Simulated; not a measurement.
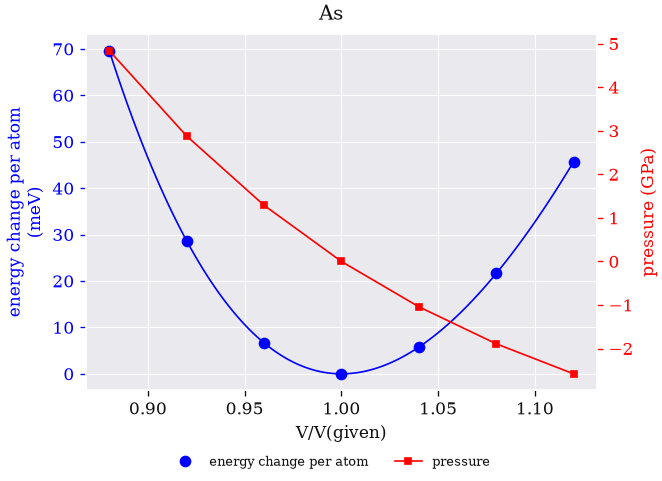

The figure shows the energy change per atom and pressure against V/V(given) for As, space group Cmce (No. 64).

Cell as given: a = 9.143 Å, b = 9.143 Å, c = 5.127 Å, α = 90.00°, β = 90.00°, γ = 156.40°; 4 atoms.

Calculation: plane-wave DFT, scalar-relativistic PAW made under PBE with cores redone for the functional, no dispersion; the given relaxed cell is scaled uniformly, energy at zero smearing counts from the unscaled cell, pressure at the given Fermi-Dirac smearing is positive in compression. Level: BLYP, no spin polarisation.

wave cutoff 420 eV; smearing width 0.1 eV; k mesh 10×10×7.

V(given) is 42.89 Å³/atom.

> How stiff is the solid, and where is its volume at rest?

A third-order Birch–Murnaghan fit gives V0 = 42.89 Å³/atom, B0 = 28.9 GPa and B′ = 4.2.

> What does the pressure do across the range?

It falls from 4.84 GPa at V/V(given) 0.88 to −2.58 GPa at 1.12, and changes sign near 1.00.

Caveats: bonds stretch with the cell, so the curve is stiffer than the relaxed crystal; no dispersion: the cell expands far past the measured one.

Time and hardware: 7 timed runs behind this (BLYP equation of state; inputs of 4 atoms) needed 25 to 46 s of wall time each (median 29 s), on 2 threads of Arm Neoverse N1. The hosts were shared, and the program was a development build.
